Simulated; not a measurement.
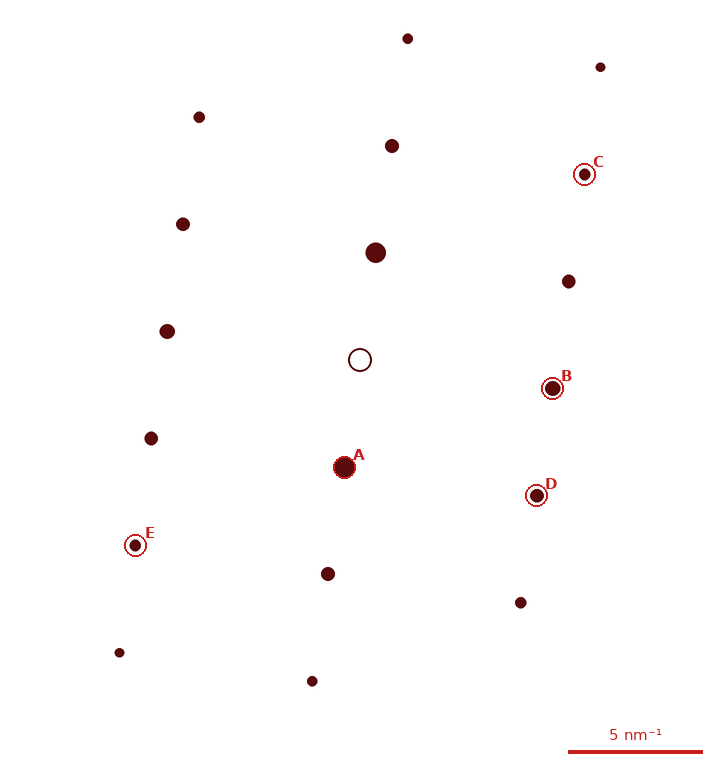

The pattern is a kinematic simulation for 300 kV electrons (no multiple scattering; isotropic B = 0.3 Å²). The zone axis points towards the electron source and the pattern is seen from the source side.

Mo, space group P6_3/mmc (No. 194), a = 2.74 Å, c = 4.93 Å (hexagonal axes). Structure: coordinates from a relaxation with DFT r2SCAN, scalar-relativistic, plane waves, PAW; the starting structure was generated, so it need not be a known form of this composition.

Spot A is indexed 0 0 -2 and spot B -1 2 0.

Question: What are the indices of the remaining marked spots?

Answer: C = −2A + B = -1 2 4 (d = 0.915 Å). D = A + B = -1 2 -2 (d = 1.196 Å). E = 2A − B = 1 -2 -4 (d = 0.915 Å).

Question: Give [uvw].

Answer: The cross product of A and B is parallel to [210]; every spot obeys hu + kv + lw = 0.

Question: What are the spacings of A and B and the angle between them?

Answer: d(A) = 2.463 Å, d(B) = 1.368 Å, and the angle is 90.0°.

Run time: the r2SCAN cell relaxation behind this (2 atoms in its input) needed 85 s on one thread (processor not recorded). The program was a development build.
